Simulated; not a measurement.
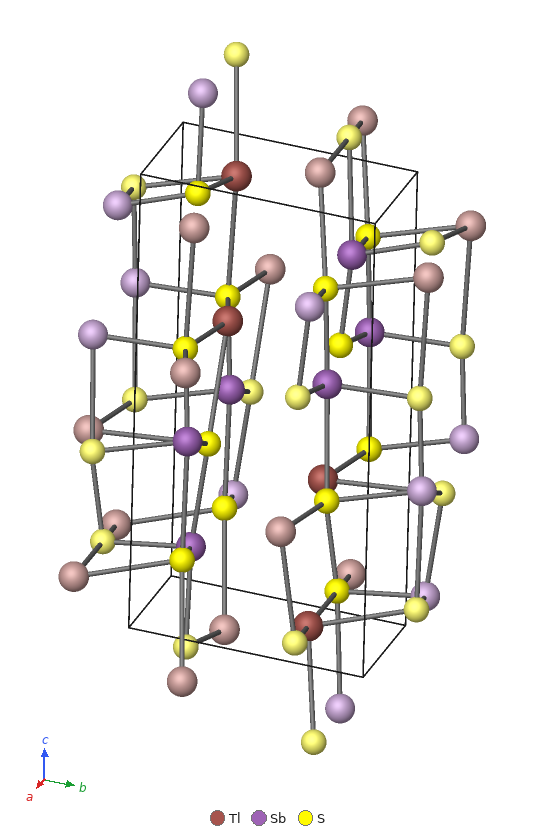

Structure drawing (ball-and-stick), viewed slightly off an axis. Thin lines show the simulation cell, with boundary atoms drawn in all their periodic places. Outside the box, the atoms bonded to those within are drawn, in fainter colours.

```xyz
16
Lattice="6.0088 0.0617 0.0120 -1.3496 6.0027 0.0400 -1.7010 -2.6845 11.2131" Properties=species:S:1:pos:R:3 pbc="T T T"
Tl    1.8310    0.1216    7.4152
Tl    1.0603    3.3739    3.8305
Tl   -1.1600   -0.9440   10.3660
Tl    4.3860    4.3373    0.8908
Sb    2.8075    0.6994    1.6511
Sb    0.0662    2.6030    9.5148
Sb   -0.8475    0.2295    4.9475
Sb    3.6683    3.2520    7.0168
S     1.1771    4.4206    1.1213
S     1.4797   -1.4560   10.3721
S    -0.5574    0.8535    1.9602
S    -2.4057    2.5603    9.4183
S     2.7931    0.5067    4.4020
S     0.0838    2.8557    7.1237
S    -1.6998    3.9728    4.1899
S    -1.1307   -0.4256    7.2262
```

Electronic-structure method: DFT, PAW plane waves, PBE. Parameters: plane waves up to 420 eV, a 3×3×2 mesh of k-points, Gaussian smearing of 0.085 eV, no spin polarisation.

**What does a Bader analysis give?**

Tl +0.54 to +0.59 e; Sb +1.13 to +1.18 e; S -0.87 to -0.83 e.

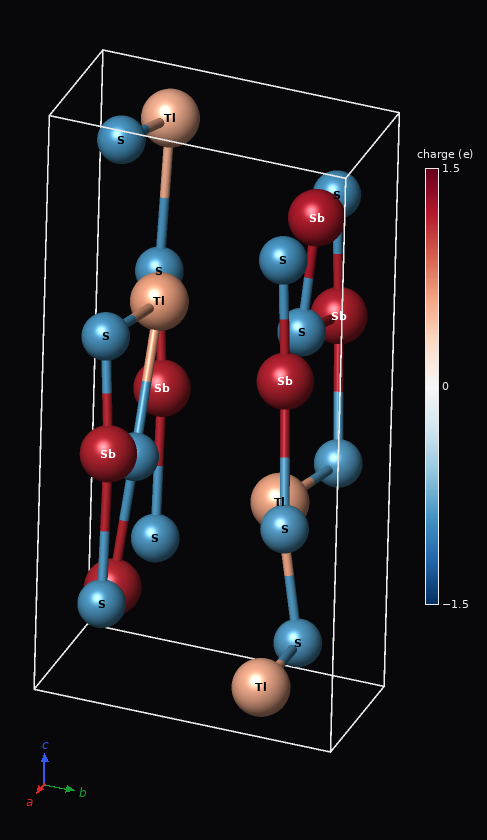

The atoms coloured by those charges.

The picture shows a known structure type with the cell strained and the atoms shaken on purpose; the geometry isn't optimised. It went into a calculation with the program.

At this level of theory the cell isn't at rest (compressed, at 8 GPa and force components up to 5.6 eV/Å), so its distances can differ from those at equilibrium, the more so the softer the solid.

Cost: the run behind this (16 atoms in its input) took 2.6 min of wall time on 2 threads (processor not recorded). The command was `dft run input.yaml --threads 2 --pin off --max-ram 2560MiB --backend cpu --events-out ev --progress --plain --runs-dir out`. The program was a development build.
